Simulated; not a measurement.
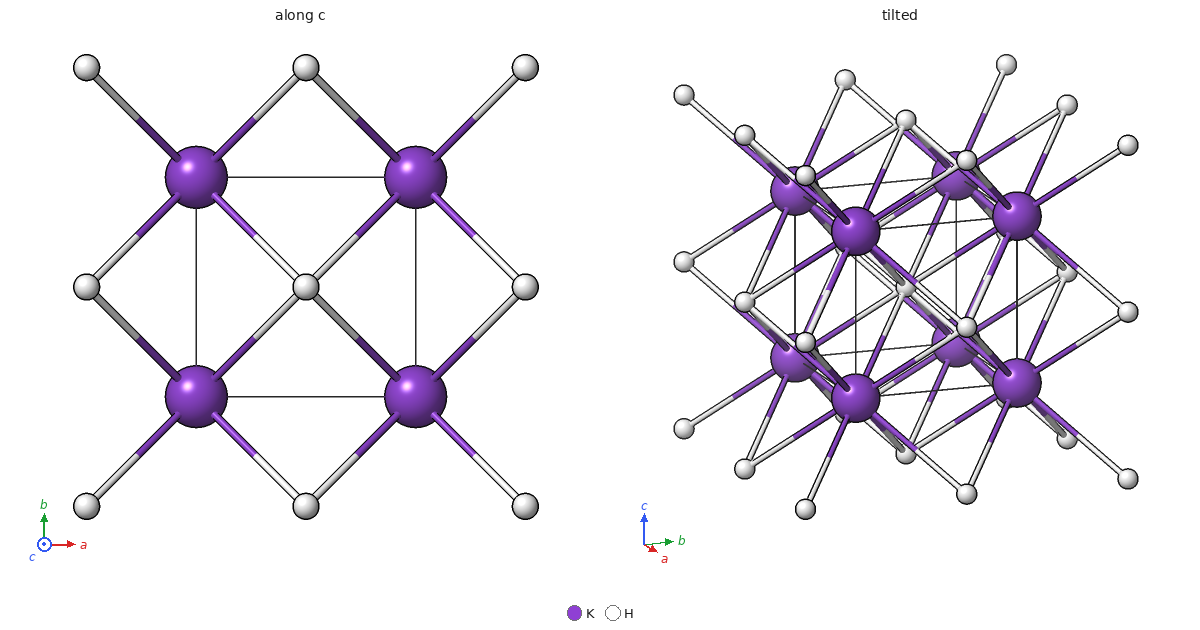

Shown here is a ball-and-stick view of the crystal, taken along the c axis and slightly off an axis. Thin lines show the conventional unit cell, with boundary atoms drawn in all their periodic places. Some atoms of the next cells are drawn as well.

KH, space group Pm-3m (No. 221), a = 3.36 Å, b = 3.36 Å, c = 3.36 Å, α = 90.00°, β = 90.00°, γ = 90.00°.

Theory: DFT, HSE06, plane waves, PAW. Numerical settings: plane waves up to 420 eV, a 6×6×6 k-point mesh, no spin polarisation.

Question: Is the electronic structure metallic or gapped?

Answer: An insulator at this level, with a gap of 3.19 eV, indirect; the smallest direct gap is 4.71 eV.

Question: Would the cell expand or shrink if it could?

Answer: The computed pressure is 0.4 GPa (compressed: it would expand).

Its origin is a structure type filled with these elements by a generator (whether the compound takes this form wasn't checked). Earlier steps of the study may have refined or changed the cell and positions. A calculation with the program used it as input.

Time and hardware: the HSE06 single point behind this (2 atoms in its input) took 50 s on 2 threads of Intel Xeon at 2.5 GHz (Skylake/Cascade Lake), with a peak memory of 0.88 GiB. The host was shared with other jobs. The program was a development build.
